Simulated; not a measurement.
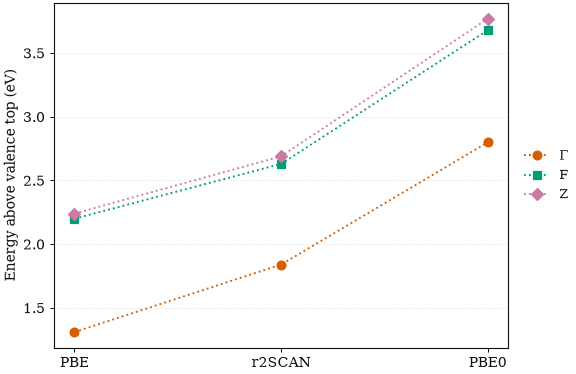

Lowest conduction level at each named k point, counted from the valence-band top at Γ, by several methods on one cell of MgCdTe₂ (ordered alloy on zincblende lattice), space group R3m, 4 atoms in the primitive cell, relaxed with r2SCAN; a = 4.609 Å, c = 22.510 Å (hexagonal axes). All runs are without spin-orbit coupling and carry no moments. In reduced coordinates of the cell that was run, F is (0.5, 0.5, 0) and Z is (0.5, 0.5, 0.5).

| method | program | Γ (eV) | F (eV) | Z (eV) |
| --- | --- | --- | --- | --- |
| PBE | unnamed code | 1.31 | 2.20 | 2.24 |
| r2SCAN | unnamed code | 1.84 | 2.63 | 2.69 |
| PBE0 | unnamed code | 2.80 | 3.68 | 3.77 |

What does HSE06 give? It was run as: HSE06, built-in PAW set, 4×4×4 k mesh, 420 eV cutoff, fixed occupations.

HSE06 screens off the long-range part of PBE0's exact exchange, so it lies between PBE and PBE0, here 0.63 eV under PBE0 at Γ. HSE06 gives 2.17 eV at Γ, 3.02 eV at F and 3.11 eV at Z, which is +0.86 eV from PBE at Γ.

Does HSE06 shift these levels rigidly from PBE?

The shifts are +0.86 eV at Γ, +0.82 eV at F and +0.87 eV at Z, and at points that aren't plotted +0.80 eV (L), +0.81 eV (B) and +0.80 eV (Q): over the named points that both runs hold, a spread of 0.07 eV on a mean of 0.83 eV, so one shift describes them well.

How do the methods rank at Γ?

From low to high: PBE 1.31, r2SCAN 1.84, HSE06 2.17, PBE0 2.80 eV.

Settings. PBE: built-in PAW set, 6×6×6 k mesh, 420 eV cutoff, Fermi-Dirac smearing of 0.02 eV. r2SCAN: built-in PAW set, 6×6×6 k mesh, 500 eV cutoff, fixed occupations. PBE0: built-in PAW set, 4×4×4 k mesh, 420 eV cutoff, fixed occupations.

These are four of the 5 methods that were run on this cell. Spin-orbit coupling is left out, which matters for Te. The cell was built by a generator and needn't be a form met in nature. r2SCAN, HSE06 and PBE0: the PAW data sets were made with another functional. LDA, GGA and most meta-GGA functionals understate gaps. HSE06 and PBE0: the k mesh is thin for exact exchange. In reduced coordinates of the cell that was run, L is (0.5, 0, 0), B is (0.812, 0.5, 0.188) and Q is (0.656, 0.344, 0).

Wall-clock times with 4 atoms in the input: r2SCAN single point, 20 s; PBE band structure, 20 s; HSE06 single point, 3.4 min; PBE0 single point, 3.4 min. They ran on 2 threads of Arm Neoverse V1. Launch command: `dft run input.yaml --threads 2 --pin off --max-ram 2211MiB --backend cpu --events-out ev --progress --plain --runs-dir out`. This isn't a like-for-like benchmark. The hosts were shared, and the program was a development build.
